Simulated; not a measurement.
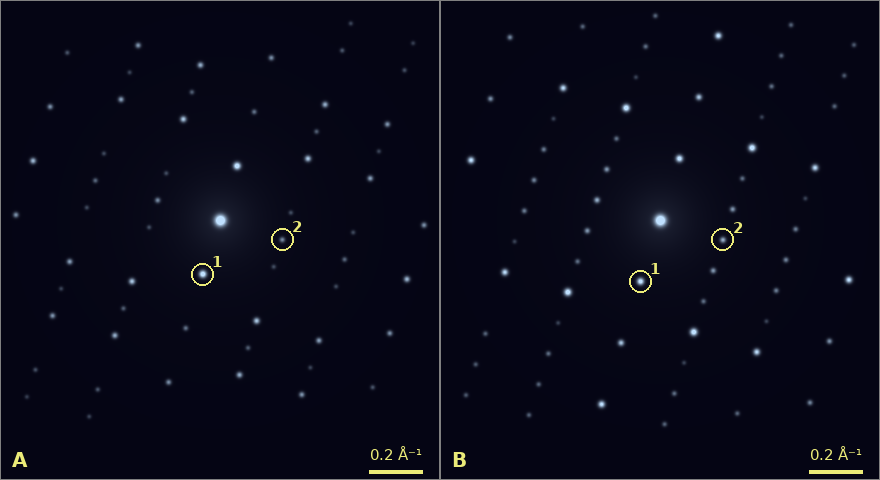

Kinematic electron diffraction patterns (200 kV, B = 0.5 Å², same scale) along [010] of the run's own cell, for the start and the end of one relaxation of InP3 with the program, DFT r2SCAN, scalar-relativistic, plane waves, PAW. k mesh 12×12×6. The start is a generated model structure, and the relaxation ends in the nearest stationary point of its symmetry, not necessarily the ground state. Spot 1 is 0 0 -2 and spot 2 is -1 0 0 in both.

Start structure:

```yaml
crystal:
  lattice:
    - [4.62630, 0.00000, 0.00000]
    - [-2.31315, 4.00649, 0.00000]
    - [0.00000, 0.00000, 8.21468]
  atoms:
    - { symbol: In, position: [0.33333, 0.66667, 0.25000] }
    - { symbol: In, position: [0.66667, 0.33333, 0.75000] }
    - { symbol: P, position: [0.00000, 0.00000, 0.25000] }
    - { symbol: P, position: [0.00000, 0.00000, 0.75000] }
    - { symbol: P, position: [0.33333, 0.66667, 0.58257] }
    - { symbol: P, position: [0.66667, 0.33333, 0.08257] }
    - { symbol: P, position: [0.33333, 0.66667, 0.91743] }
    - { symbol: P, position: [0.66667, 0.33333, 0.41743] }
```

Which pattern belongs to the start structure, and which to the relaxed one?

B is the start: its cell gives d(1) = 4.107 Å, d(2) = 4.006 Å and an angle of 90.0°. A is the relaxed structure, with d(1) = 4.666 Å (+13.6 %), d(2) = 4.049 Å (+1.1 %) and 90.0°.

Name reflections whose intensity changes strongly on relaxation.

1 0 -2, 1 0 6 fade out of sight; 1 0 -1 goes from 11 to 0.93 % of the strongest spot; 0 0 6 goes from 59 to 9.3 % of the strongest spot; 0 0 4 goes from 30 to 4.4 % of the strongest spot.

What did the relaxation do to the structure and the energy?

The volume changed by +16.0 % to 22.08 Å³ an atom; with the mean shift removed, the atoms moved by up to 0.48 Å relative to the cell; the space group stayed P6_3/mmc (No. 194); the free energy fell by 120 meV an atom. Relaxed cell: a = 4.675 Å, b = 4.675 Å, c = 9.332 Å, α = 90.00°, β = 90.00°, γ = 120.00°.

Timing: the r2SCAN cell relaxation behind this (8 atoms in its input) needed 9.4 min (wall time) on one thread of Arm Neoverse V2, with a peak memory of 1.1 GiB. Launch command: `dft run input.yaml --threads 1 --pin off --max-ram 3072MiB --backend cpu --events-out ev --progress --plain --runs-dir out`. The host was shared with other jobs. The program was a development build.
